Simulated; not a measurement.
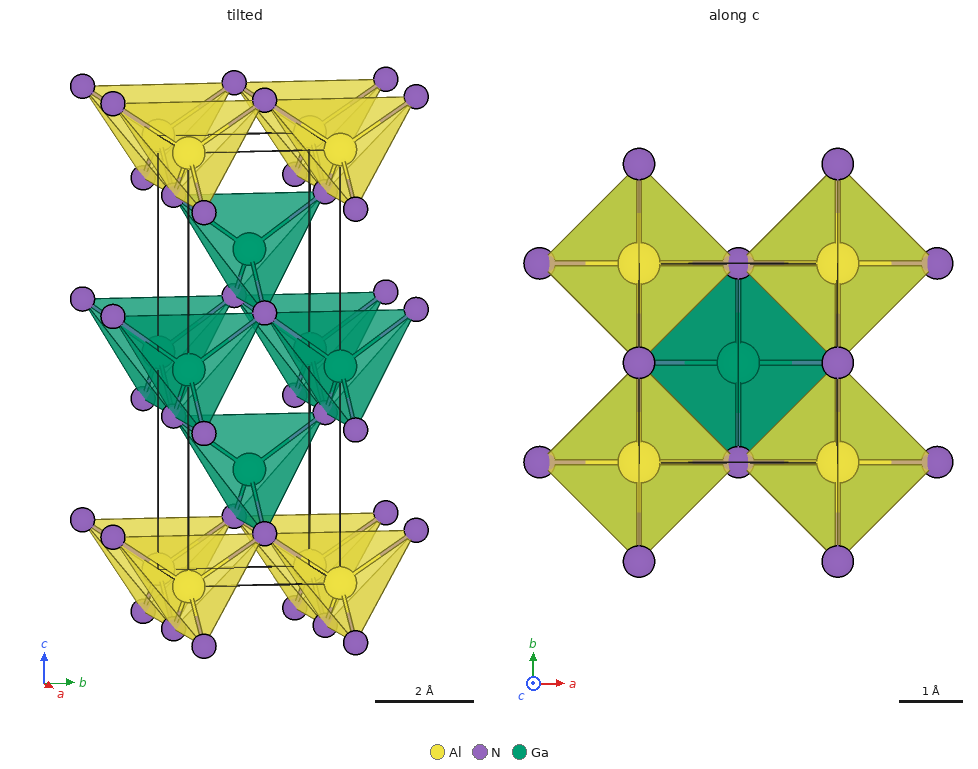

Crystal structure, polyhedral style, seen slightly off an axis and along the c axis. Lines trace the edges of the conventional unit cell. A few atoms beyond the faces are included.

AlGa$_{3}$N$_{4}$, space group P-4m2 (No. 115), a = 3.16 Å, b = 3.16 Å, c = 8.92 Å, α = 90.00°, β = 90.00°, γ = 90.00°.

Computational set-up: unnamed code, difference of finished runs, DFT, r2SCAN, plane waves, PAW, wavefunction cutoff 500 eV.

Question: Is the electronic structure metallic or gapped?

Answer: A semiconductor at this level, with a gap of 2.71 eV.

Source of the structure: a structure type filled with these elements by a generator (whether the compound takes this form wasn't checked). Earlier steps of the study, as a rule a relaxation of our own, may have changed the cell and positions, so they can lie some per cent off the listed ones. It went into a calculation with the program.
